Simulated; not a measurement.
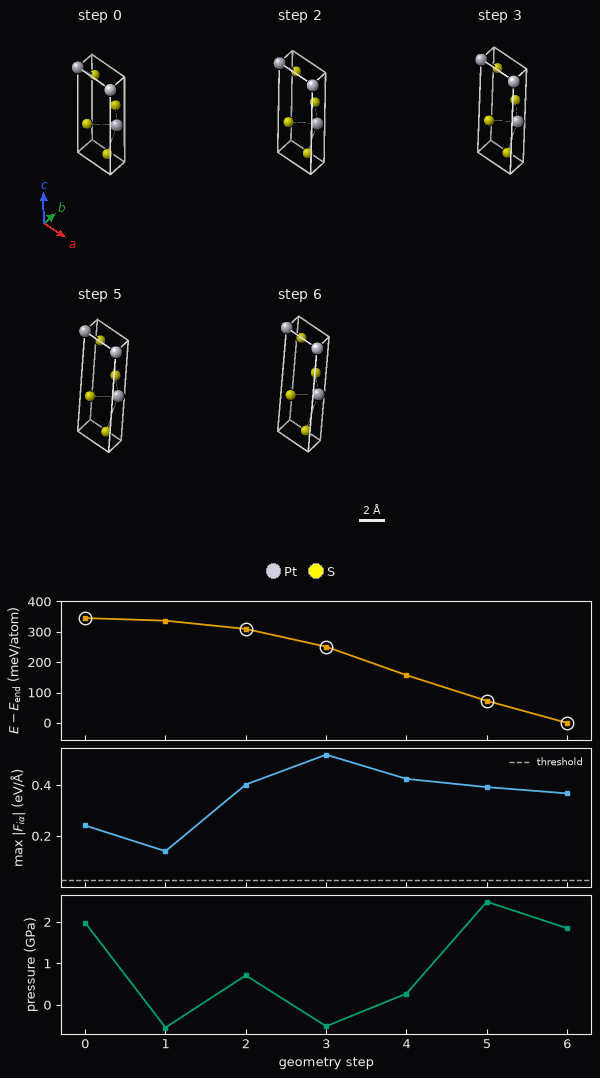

Frames of a relaxation of a crystal of PtS2 (a generated structure, set up in P1) (coarse preliminary run), marked on the history of the run. The picture is a ball-and-stick view of the cell of the calculation, reduced to other axes, seen slightly off an axis. Lengths and directions refer to the drawn axes.

All numbers below come from an electronic-structure code, DFT PBE, scalar-relativistic, plane waves, PAW.

Input file:
```yaml
crystal:
  lattice:
    - [0.0422490555, 3.0113940263, 2.9524782465]
    - [2.9537360148, 3.017367057, 0.0362760248]
    - [-2.9948091606, 6.039531235, -3.0114704843]
  atoms:
    - { symbol: Pt, position: [-0.0113718494, -0.0089231827, 1.007428073] }
    - { symbol: Pt, position: [0.481854581, 0.5166766463, 0.4998427714] }
    - { symbol: S, position: [0.3705376533, 0.3725855441, 0.8810294188] }
    - { symbol: S, position: [0.9007929505, 0.8473803634, 0.373517637] }
    - { symbol: S, position: [0.1342077431, 0.1399150174, 0.618559584] }
    - { symbol: S, position: [0.6239789214, 0.6323656116, 0.1196225158] }
basis:
  ecutwfc: 420
kpoints:
  mp_grid: { grid: [6, 6, 6] }
hamiltonian:
  xc: pbe
scf:
  occupations: { method: gaussian, width: 0.2 }
  lower_state_search: "off"
output:
  forces: true
  stress: true
  eigenvalues: true
relax:
  adjacent_minimum: "off"
  f_tol: 0.025
  max_steps: 60
  cell: { stress_tol: 0.25 }
```

Launched with:
```bash
dft run input.yaml --threads 1 --pin off --max-ram 2048MiB --backend cpu --events-out ev --progress --plain --runs-dir out
```

### What happens along the run?

The run was cut off at its time limit before the relaxation converged, so the last structure is only a point on the way. The atom that moves furthest relative to the cell is S4 (0.19 Å roughly along [−3 −1 −1]). Largest moves by element: S 0.19 Å, Pt 0.08 Å. The drawn cell changes as follows: a 4.121 → 3.840 Å (−6.8 %), b 4.218 → 3.777 Å (−10.4 %), c 7.335 → 8.996 Å (+22.6 %), α 90.3° → 89.9°, β 106.2° → 101.9°, γ 119.2° → 119.9°; the volume changes by +4.2 %. Among the contacts that change: Pt1–S4 2.546 → 3.382 Å, Pt2–S3 2.648 → 3.383 Å, Pt2–S6 2.642 → 3.370 Å, Pt1–S5 2.703 → 3.382 Å. Near contacts open: Pt1–S4 (2.55 → 3.38 Å). Among the angles between lasting bonds that change: S4–Pt2–S5 65.2° → 77.1°, Pt2–S4–Pt2 114.4° → 103.1°, S4–Pt2–S4 114.4° → 103.1°. The space group stays P1 (No. 1). Over 6 geometry steps the energy falls by 345 meV per atom. The largest force component goes from 0.24 to 0.37 eV/Å. Pressure: 1.99 GPa at the start and 1.85 GPa at the end. The run took 9.6 min on 1 thread of Arm Neoverse N1, on a shared host, peak memory 0.55 GiB. From step 0 to 2: S4 moves most (0.11 Å), volume +1.7 %, energy −35.7 meV per atom. From step 2 to 3: S3 moves most (0.02 Å), volume +1.9 %, energy −58.5 meV per atom. From step 3 to 5: S3 moves most (0.12 Å), volume +0.6 %, energy −178 meV per atom. From step 5 to 6: S3 moves most (0.04 Å), energy −72.7 meV per atom.
